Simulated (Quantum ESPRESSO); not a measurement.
# graphene, layer by layer, part 4 of 6

Aim: screening, gap and ionisation potential of graphene against the number of layers.

Quantum ESPRESSO 7.5; plane-wave DFT, PBE, GBRV ultrasoft pseudopotentials.

So far. Step 7 (Potential by pp.x, 1 layer): The slope in the vacuum is 0.100 eV/Å for an applied 0.10 V/Å, as it should be. Step 8 (Band structure, 1 layer: no field): By band count these two levels touch or overlap: there is no gap, and they are no band edges.

## 10. Relaxing cell and ions, 2 layers

Level of this step: plane-wave DFT, PBE-D3(BJ), GBRV ultrasoft pseudopotentials (Quantum ESPRESSO 7.5).

System of this step: graphene, 2 layers, AB stacking. The cell holds 4 atoms: 4 C. Its edges and angles: a = 2.467 Å, b = 2.467 Å, c = 20.300 Å, α = 90.0°, β = 90.0°, γ = 120.0°. It derives from C. Vacuum lies along c.

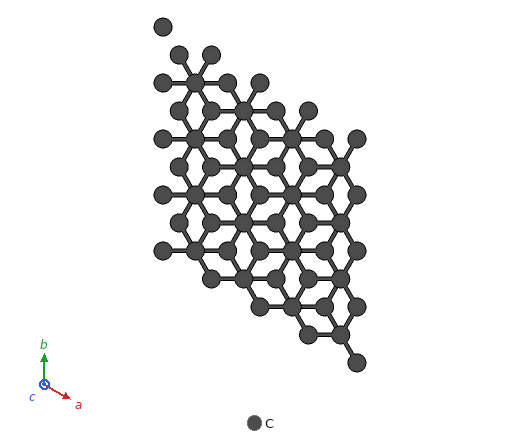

The cell of this step (carbon dark grey). Bonds to atoms that aren't drawn are left out. 4×4×1 cells are drawn. Some periodic images of atoms are drawn too.

The input, n2.relax.in:

```
&control
  prefix = 'n2.relax'
  outdir = './out'
  pseudo_dir = './pseudo'
  nstep = 50
  forc_conv_thr = 0.0004
  calculation = 'vc-relax'
  etot_conv_thr = 1e-06
/
&system
  ibrav = 0
  nat = 4
  ntyp = 1
  ecutwfc = 50
  ecutrho = 250
  vdw_corr = 'grimme-d3'
  dftd3_version = 4
  occupations = 'smearing'
  smearing = 'fd'
  degauss = 0.004
/
&electrons
  conv_thr = 1e-09
  mixing_beta = 0.4
  electron_maxstep = 120
  mixing_mode = 'plain'
/
&ions
/
&cell
  cell_dofree = '2Dxy'
  press_conv_thr = 0.3
/
ATOMIC_SPECIES
  C   12.0110  c_pbe_v1.2.uspp.F.UPF
CELL_PARAMETERS angstrom
  2.46700000000000 0.00000000000000 0.00000000000000
  -1.23350000000000 2.13648467113621 0.00000000000000
  0.00000000000000 0.00000000000000 20.30000000000000
ATOMIC_POSITIONS crystal
  C   0.666666666667 0.333333333333 0.418719211823
  C   0.333333333333 0.666666666667 0.418719211823
  C   0.000000000000 0.000000000000 0.581280788177
  C   0.666666666667 0.333333333333 0.581280788177
K_POINTS automatic
  12 12 1 0 0 0
```

Command:

```console
$ OMP_NUM_THREADS=1 mpirun -n 2 pw.x -nk 2 -in n2.relax.in > n2.relax.out
```

What it wrote:

```text
[banner, memory and clock lines left out]
Program PWSCF v.7.5 starts

          URL

     Message from routine setup:
     using ibrav=0 with symmetry is DISCOURAGED, use correct ibrav instead

     G-vector sticks info

     bravais-lattice index     =            0
     lattice parameter (alat)  =       4.6620  a.u.
     unit-cell volume          =     722.0405 (a.u.)^3
     number of atoms/cell      =            4
     number of atomic types    =            1
     number of electrons       =        16.00
     number of Kohn-Sham states=           12
     kinetic-energy cutoff     =      50.0000  Ry
     charge density cutoff     =     250.0000  Ry
     scf convergence threshold =      1.0E-09
     mixing beta               =       0.4000
     number of iterations used =            8  plain     mixing
     energy convergence thresh.=      1.0E-06
     force convergence thresh. =      4.0E-04
     press convergence thresh. =      3.0E-01
     Exchange-correlation= SLA  PW   PBE  PBE
                           (   1   4   3   4   0   0   0)
     nstep                     =           50

     celldm(1)=   4.661954  celldm(2)=   0.000000  celldm(3)=   0.000000
     celldm(4)=   0.000000  celldm(5)=   0.000000  celldm(6)=   0.000000

     crystal axes: (cart. coord. in units of alat)
               a(1) = (   1.000000   0.000000   0.000000 )
               a(2) = (  -0.500000   0.866025   0.000000 )
               a(3) = (   0.000000   0.000000   8.228618 )

     reciprocal axes: (cart. coord. in units 2 pi/alat)
               b(1) = (  1.000000  0.577350 -0.000000 )
               b(2) = (  0.000000  1.154701  0.000000 )
               b(3) = (  0.000000 -0.000000  0.121527 )

     PseudoPot. # 1 for C  read from file:
     ./pseudo/c_pbe_v1.2.uspp.F.UPF
     Pseudo is Ultrasoft + core correction, Zval =  4.0
     Generated by new atomic code, or converted to UPF format
     Using radial grid of  721 points,  4 beta functions with:
                l(1) =   0
                l(2) =   0
                l(3) =   1
                l(4) =   1
     Q(r) pseudized with  8 coefficients,  rinner =    1.100   1.100   1.100

     atomic species   valence    mass     pseudopotential
     C                 4.00    12.01100     C ( 1.00)

     12 Sym. Ops., with inversion, found ( 6 have fractional translation)

   Cartesian axes

     site n.     atom                  positions (alat units)
         1        C      tau(   1) = (   0.5000000   0.2886751   3.4454803  )
         2        C      tau(   2) = (  -0.0000000   0.5773503   3.4454803  )
         3        C      tau(   3) = (   0.0000000   0.0000000   4.7831374  )
         4        C      tau(   4) = (   0.5000000   0.2886751   4.7831374  )

     DFT-D3 Dispersion Correction (3-body terms):
       Reference C6 values for interpolation:

         atom   Coordination number   C6
         C          0.000            98.23
         C          0.987            86.49
         C          1.998            58.72
         C          2.999            51.56
         C          3.984            36.41

       Values used:

         atom   Coordination number  R0_AB[au]  C6      C8
         C          3.312            2.750     48.32   1397.59
         C          3.312            2.750     48.33   1397.74
         C          3.312            2.750     48.33   1397.74
         C          3.312            2.750     48.32   1397.59

         Molecular C6 ( Ry / a.u.^6 ) =       773.21

     number of k points=    19  Fermi-Dirac smearing, width (Ry)=  0.0040
                       cart. coord. in units 2pi/alat
        k(    1) = (   0.0000000   0.0000000   0.0000000), wk =   0.0138889
        k(    2) = (   0.0000000   0.0962250   0.0000000), wk =   0.0833333
        k(    3) = (   0.0000000   0.1924501   0.0000000), wk =   0.0833333
        k(    4) = (   0.0000000   0.2886751   0.0000000), wk =   0.0833333
        k(    5) = (   0.0000000   0.3849002   0.0000000), wk =   0.0833333
        k(    6) = (   0.0000000   0.4811252   0.0000000), wk =   0.0833333
        k(    7) = (   0.0000000  -0.5773503   0.0000000), wk =   0.0416667
        k(    8) = (   0.0833333   0.1443376   0.0000000), wk =   0.0833333
        k(    9) = (   0.0833333   0.2405626   0.0000000), wk =   0.1666667
        k(   10) = (   0.0833333   0.3367877   0.0000000), wk =   0.1666667
        k(   11) = (   0.0833333   0.4330127   0.0000000), wk =   0.1666667
        k(   12) = (   0.0833333   0.5292377   0.0000000), wk =   0.1666667
        k(   13) = (   0.1666667   0.2886751   0.0000000), wk =   0.0833333
        k(   14) = (   0.1666667   0.3849002   0.0000000), wk =   0.1666667
        k(   15) = (   0.1666667   0.4811252   0.0000000), wk =   0.1666667
        k(   16) = (   0.1666667   0.5773503   0.0000000), wk =   0.0833333
        k(   17) = (   0.2500000   0.4330127   0.0000000), wk =   0.0833333
        k(   18) = (   0.2500000   0.5292377   0.0000000), wk =   0.1666667
        k(   19) = (   0.3333333   0.5773503   0.0000000), wk =   0.0277778

     Dense  grid:    48271 G-vectors     FFT dimensions: (  24,  24, 200)

     Smooth grid:    34613 G-vectors     FFT dimensions: (  24,  24, 180)

     Initial potential from superposition of free atoms

     starting charge      15.9998, renormalised to      16.0000

     negative rho (up, down):  1.908E-04 0.000E+00
     Starting wfcs are   16 randomized atomic wfcs

     per-process dynamical memory:    42.7 Mb

     Self-consistent Calculation

     iteration #  1     ecut=    50.00 Ry     beta= 0.40
     Davidson diagonalization with overlap
     ethr =  1.00E-02,  avg # of iterations =  2.5

     negative rho (up, down):  1.036E-04 0.000E+00

     total energy              =     -46.01230983 Ry
     estimated scf accuracy    <       0.36745898 Ry

     iteration #  2     ecut=    50.00 Ry     beta= 0.40
     Davidson diagonalization with overlap
     ethr =  2.30E-03,  avg # of iterations =  2.0

     negative rho (up, down):  1.421E-04 0.000E+00

     total energy              =     -45.98137412 Ry
     estimated scf accuracy    <       0.08069190 Ry

     iteration #  3     ecut=    50.00 Ry     beta= 0.40
     Davidson diagonalization with overlap
     ethr =  5.04E-04,  avg # of iterations =  5.6

     negative rho (up, down):  9.712E-05 0.000E+00

     total energy              =     -45.99490484 Ry
     estimated scf accuracy    <       0.00198137 Ry

     iteration #  4     ecut=    50.00 Ry     beta= 0.40
     Davidson diagonalization with overlap
     c_bands:  1 eigenvalues not converged
[...]
-16.7296 -16.6209 -11.1935 -11.1275  -7.1260  -7.0965  -4.6747  -3.9468
     2.9714   3.4016   7.4503   7.6812

          k = 0.0834 0.5297 0.0000 (  4326 PWs)   bands (ev):

   -15.2401 -15.1502 -13.1389 -13.0658  -7.4551  -7.4244  -3.2571  -2.7778
     1.2451   1.6220   7.5175   7.7078

          k = 0.1668 0.2889 0.0000 (  4315 PWs)   bands (ev):

   -18.1565 -18.0356  -8.3068  -8.2822  -6.9613  -6.9434  -6.2791  -5.4472
     5.5247   5.7239   5.9199   5.9575

          k = 0.1668 0.3853 0.0000 (  4301 PWs)   bands (ev):

   -17.0438 -16.9323 -10.0450  -9.9979  -8.0249  -7.9924  -4.9966  -4.2309
     3.7408   4.0353   7.0564   7.4607

          k = 0.1668 0.4816 0.0000 (  4305 PWs)   bands (ev):

   -15.6612 -15.5625 -11.9658 -11.8991  -8.6046  -8.5638  -3.5093  -2.8804
     1.8055   2.1601   8.9710   9.2739

          k = 0.1668 0.5779 0.0000 (  4316 PWs)   bands (ev):

   -14.4017 -14.3526 -13.3847 -13.3506  -8.7903  -8.7475  -2.4869  -2.1588
     0.8543   1.0161   9.2806   9.5355

          k = 0.2502 0.4334 0.0000 (  4285 PWs)   bands (ev):

   -15.8099 -15.7093 -11.0727 -11.0383  -9.5055  -9.4800  -3.6132  -2.9379
     2.1324   2.4136   8.7716   9.0810

          k = 0.2502 0.5297 0.0000 (  4276 PWs)   bands (ev):

   -14.3779 -14.2958 -12.5050 -12.4496 -10.2217 -10.1785  -2.1440  -1.6619
     0.6355   0.8914  10.2313  10.4041

          k = 0.3336 0.5779 0.0000 (  4287 PWs)   bands (ev):

   -13.1630 -13.1178 -13.1178 -13.0768 -11.0978 -11.0978  -0.8525  -0.5466
    -0.5466  -0.2234  10.0506  10.0506

     the Fermi energy is    -0.5465 ev

!    total energy              =     -45.99527766 Ry
     estimated scf accuracy    <          9.5E-13 Ry
     smearing contrib. (-TS)   =      -0.00015871 Ry
     internal energy E=F+TS    =     -45.99511894 Ry

     The total energy is F=E-TS. E is the sum of the following terms:
     one-electron contribution =    -549.10597965 Ry
     hartree contribution      =     278.05997222 Ry
     xc contribution           =     -14.54348429 Ry
     ewald contribution        =     239.62865700 Ry
     DFT-D3 Dispersion         =      -0.03428423 Ry

     convergence has been achieved in   9 iterations

     negative rho (up, down):  1.594E-05 0.000E+00

     Forces acting on atoms (cartesian axes, Ry/au):

     atom    1 type  1   force =    -0.00000000   -0.00000000   -0.00022422
     atom    2 type  1   force =     0.00000000    0.00000000    0.00022231
     atom    3 type  1   force =     0.00000000    0.00000000   -0.00022231
     atom    4 type  1   force =     0.00000000    0.00000000    0.00022422

     Total force =     0.000447     Total SCF correction =     0.000004

     Computing stress (Cartesian axis) and pressure

     negative rho (up, down):  1.594E-05 0.000E+00
          total   stress  (Ry/bohr**3)                   (kbar)     P=        0.62
   0.00000703   0.00000000   0.00000000            1.03        0.00        0.00
  -0.00000000   0.00000703   0.00000000           -0.00        1.03        0.00
   0.00000000   0.00000000  -0.00000133            0.00        0.00       -0.20

     Energy error            =      8.7E-06 Ry
     Gradient error          =      2.2E-04 Ry/Bohr
     Cell gradient error     =      1.0E+00 kbar

     number of scf cycles    =  12
     number of bfgs steps    =  11

     enthalpy           old  =     -45.9952689106 Ry
     enthalpy           new  =     -45.9952776562 Ry

     CASE: enthalpy          _new < enthalpy          _old

     new trust radius        =       0.0028855900 bohr
     new conv_thr            =            1.0E-11 Ry

     new unit-cell volume =    720.82863 a.u.^3 (   106.81578 Ang^3 )
     density =      0.74688 g/cm^3

CELL_PARAMETERS (angstrom)
   2.464928799  -0.000000000   0.000000000
  -1.232464399   2.134690958   0.000000000
   0.000000000   0.000000000  20.300000000

ATOMIC_POSITIONS (crystal)
C                0.6666666667        0.3333333333        0.4163397248
C                0.3333333333        0.6666666667        0.4162952457
C               -0.0000000000       -0.0000000000        0.5837047543
C                0.6666666667        0.3333333333        0.5836602752

     XML data file
     NEW-OLD atomic charge density approx. for the potential
     New effective cutoffs (rho, wfc):  250.35   50.08

     negative rho (up, down):  1.405E-05 0.000E+00

     per-process dynamical memory:    60.2 Mb

     Self-consistent Calculation

     iteration #  1     ecut=    50.00 Ry     beta= 0.40
     Davidson diagonalization with overlap
     ethr =  1.00E-06,  avg # of iterations =  2.0

     Threshold (ethr) on eigenvalues was too large:
     Diagonalizing with lowered threshold

     Davidson diagonalization with overlap
     ethr =  3.38E-08,  avg # of iterations =  2.1

     negative rho (up, down):  1.460E-05 0.000E+00

     total energy              =     -45.99527748 Ry
     estimated scf accuracy    <       0.00000625 Ry

     iteration #  2     ecut=    50.00 Ry     beta= 0.40
     Davidson diagonalization with overlap
     ethr =  3.91E-08,  avg # of iterations =  2.0

     negative rho (up, down):  1.511E-05 0.000E+00

     total energy              =     -45.99527851 Ry
     estimated scf accuracy    <       0.00000090 Ry

     iteration #  3     ecut=    50.00 Ry     beta= 0.40
     Davidson diagonalization with overlap
     ethr =  5.62E-09,  avg # of iterations =  1.4

     negative rho (up, down):  1.566E-05 0.000E+00

     total energy              =     -45.99527851 Ry
     estimated scf accuracy    <       0.00000022 Ry

     iteration #  4     ecut=    50.00 Ry     beta= 0.40
     Davidson diagonalization with overlap
     ethr =  1.38E-09,  avg # of iterations =  1.6

     negative rho (up, down):  1.583E-05 0.000E+00

     total energy              =     -45.99527852 Ry
     estimated scf accuracy    <          3.3E-09 Ry

     iteration #  5     ecut=    50.00 Ry     beta= 0.40
     Davidson diagonalization with overlap
     ethr =  2.03E-11,  avg # of iterations =  3.1

     negative rho (up, down):  1.591E-05 0.000E+00

     total energy              =     -45.99527852 Ry
     estimated scf accuracy    <          3.5E-09 Ry

     iteration #  6     ecut=    50.00 Ry     beta= 0.40
     Davidson diagonalization with overlap
     ethr =  2.03E-11,  avg # of iterations =  2.0

     negative rho (up, down):  1.598E-05 0.000E+00

     total energy              =     -45.99527852 Ry
     estimated scf accuracy    <          1.1E-10 Ry

     iteration #  7     ecut=    50.00 Ry     beta= 0.40
     Davidson diagonalization with overlap
     ethr =  6.68E-13,  avg # of iterations =  2.2

     negative rho (up, down):  1.610E-05 0.000E+00

     End of self-consistent calculation

          k = 0.0000 0.0000 0.0000 (  4287 PWs)   bands (ev):

   -20.1092 -19.9727  -8.6038  -7.6919  -3.5785  -3.5785  -3.5704  -3.5704
     2.8744   3.2614   3.8821   5.0333

          k = 0.0000 0.0963 0.0000 (  4297 PWs)   bands (ev):

   -19.9445 -19.8094  -8.4052  -7.4993  -4.2321  -4.2172  -3.9196  -3.9071
     3.0957   3.4850   4.1085   5.2580

          k = 0.0000 0.1926 0.0000 (  4325 PWs)   bands (ev):

   -19.4523 -19.3214  -7.8142  -6.9273  -5.8756  -5.8470  -4.7156  -4.6978
     3.7593   4.1548   4.7878   5.9309

          k = 0.0000 0.2889 0.0000 (  4305 PWs)   bands (ev):

   -18.6385 -18.5144  -7.9809  -7.9365  -6.8480  -5.9970  -5.5977  -5.5766
     4.8612   5.2562   5.9181   6.5499

          k = 0.0000 0.3852 0.0000 (  4317 PWs)   bands (ev):

   -17.5151 -17.4004 -10.1911 -10.1311  -6.3325  -6.3094  -5.5512  -4.7659
     4.1612   4.5835   6.3852   6.8230

          k = 0.0000 0.4815 0.0000 (  4339 PWs)   bands (ev):

   -16.1130 -16.0109 -12.2974 -12.2241  -6.8061  -6.7820  -4.0636  -3.4268
     2.0111   2.4789   6.8656   7.0359

          k =-0.0000-0.5778 0.0000 (  4348 PWs)   bands (ev):

   -14.8240 -14.7731 -13.7859 -13.7473  -6.9686  -6.9442  -3.0857  -2.7538
     1.0016   1.3310   6.7813   6.9620

          k = 0.0834 0.1445 0.0000 (  4319 PWs)   bands (ev):

   -19.6161 -19.4838  -8.0103  -7.1168  -5.2648  -5.2
```

Run time: 2 min. Hardware: 2 MPI ranks of Arm Neoverse V1, shared host; peak memory 0.21 GiB; 3.9 min of CPU time.

The steps of the relaxation:

```csv
step,energy less that of the first step (eV),largest force (eV/Å),volume (Å³)
1,0.0000,0.0323,107.00
2,-0.0002,0.0217,106.88
3,-0.0002,0.0182,106.82
4,-0.0003,0.0211,106.79
5,-0.0003,0.0226,106.77
6,-0.0004,0.0237,106.76
7,-0.0005,0.0244,106.74
8,-0.0007,0.0243,106.73
9,-0.0010,0.0232,106.72
10,-0.0013,0.0201,106.73
11,-0.0016,0.0137,106.75
12,-0.0017,0.0058,106.79
13,-0.0017,0.0037,106.82
14,-0.0017,0.0010,106.84
15,-0.0017,0.0010,106.84
```

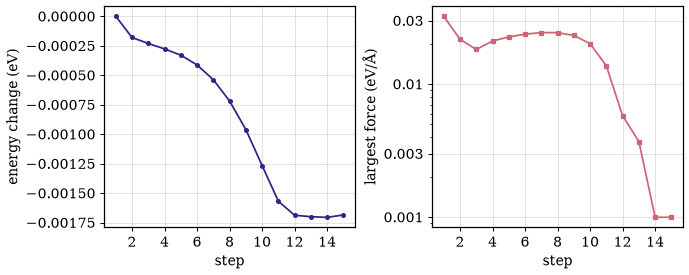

Energy and largest force along the relaxation.

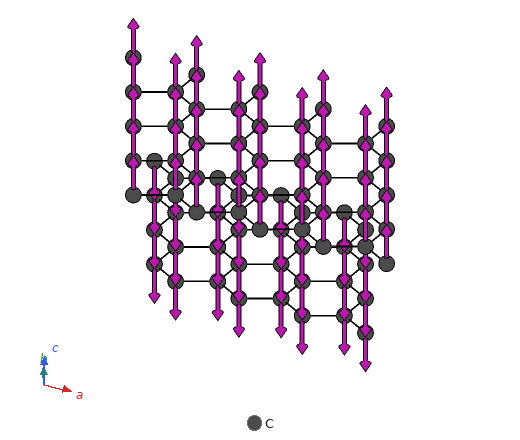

Displacements in the relaxation, exaggerated, measured against the changing cell; the longest in the cell stands for 0.05 Å. Bonds to atoms that aren't drawn are left out. 4×4×1 cells are drawn. Some periodic images of atoms are drawn too.

```csv
cell as run,before,after,change
a (Å),2.467,2.465,-0.1 %
b (Å),2.467,2.465,-0.1 %
```

The atoms that moved most (Å, along periodic axes as changes of fractional coordinates times the final cell, across vacuum about the mean position):

```csv
atom,dx,dy,dz,length
C2,0.000,0.000,-0.049,0.049
C3,0.000,0.000,0.049,0.049
C4,0.000,0.000,0.048,0.048
C1,0.000,0.000,-0.048,0.048
```

Final coordinates:

```cif
data_structure
_symmetry_space_group_name_H-M 'P 1'
_symmetry_Int_Tables_number 1
_cell_length_a 2.4652
_cell_length_b 2.4652
_cell_length_c 20.3000
_cell_angle_alpha 90.000
_cell_angle_beta 90.000
_cell_angle_gamma 120.000
_cell_volume 106.84
loop_
_atom_site_label
_atom_site_type_symbol
_atom_site_fract_x
_atom_site_fract_y
_atom_site_fract_z
_atom_site_occupancy
C1 C 0.66667 0.33333 0.41635 1
C2 C 0.33333 0.66667 0.41631 1
C3 C 0.00000 0.00000 0.58369 1
C4 C 0.66667 0.33333 0.58365 1
```

 The last row is no step: it is a fresh SCF in the final cell with a new plane-wave basis, +0 meV from the row before.

This step gave:

| Quantity | Value |
| --- | --- |
| free energy | -625.7976 eV |
| energy at zero smearing | -625.7965 eV |
| Fermi energy | -0.5492 eV |

(Continued in part 5 of 6.)

[Logs are printed without paths, hosts, clocks, repeated set-up lines and the standing remarks that a program may print on its own settings, such as how far it seeks lower states.]

[Hosts, paths, dates, database ids (printed as entryN), source tags and the programs' standing remarks are cut or masked in the printed files.]

[Maps of the electrostatic potential energy from the unnamed code leave out the sawtooth potential of an applied field or a dipole correction, so their vacuum need not be flat; planar profiles and work functions include it.]
